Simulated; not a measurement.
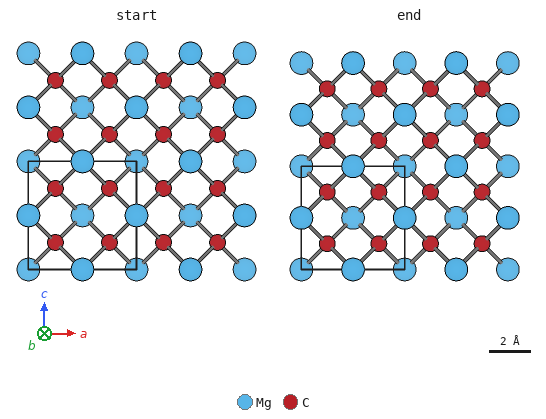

The structure of solid MgC2 (a generated structure, set up in Fm-3m) (coarse preliminary run) before (left) and after (right) a relaxation, at one scale.

A ball-and-stick model of the conventional cell (4 times the calculation's cell), repeated 2 × 1 × 2 with one cell outlined, seen along the b axis. Lengths and directions refer to the drawn axes.

Level of theory: DFT PBE, scalar-relativistic, plane waves, PAW. Settings: plane-wave cutoff 420 eV; k-point mesh 6 × 6 × 6; occupations gaussian; smearing width 0.1 eV; no spin polarisation; cell and atoms relaxed; force threshold 0.04 eV/Å; at most 70 steps.

What changed between the two?

The atoms keep their places relative to the cell (all moves are under 0.005 Å). The drawn cell changes as follows: a = b = c 5.357 → 5.117 Å (−4.5 %); the volume changes by −12.8 %. Near-neighbour distances that change, for instance: C–Mg 2.320 → 2.216 Å. The space group stays Fm-3m (No. 225). The energy falls by 63.8 meV per atom in 3 accepted moves (4 points after the start). All forces vanish by symmetry, so only the cell relaxes. Pressure: −10.95 GPa at the start and −0.29 GPa at the end. The SCF was repeated once at an unchanged geometry on a basis and grid sized afresh for the cell, which shifted the energy by 1.5 meV per atom at most.

Run time: the PBE cell relaxation behind this (3 atoms in its input) needed 3.2 s (wall time) on one thread of Arm Neoverse V2, with a peak memory of 0.27 GiB. Launch command: `dft run input.yaml --threads 1 --pin off --max-ram 2048MiB --backend cpu --events-out ev --progress --plain --runs-dir out`. The host was shared, and the program was a development build.
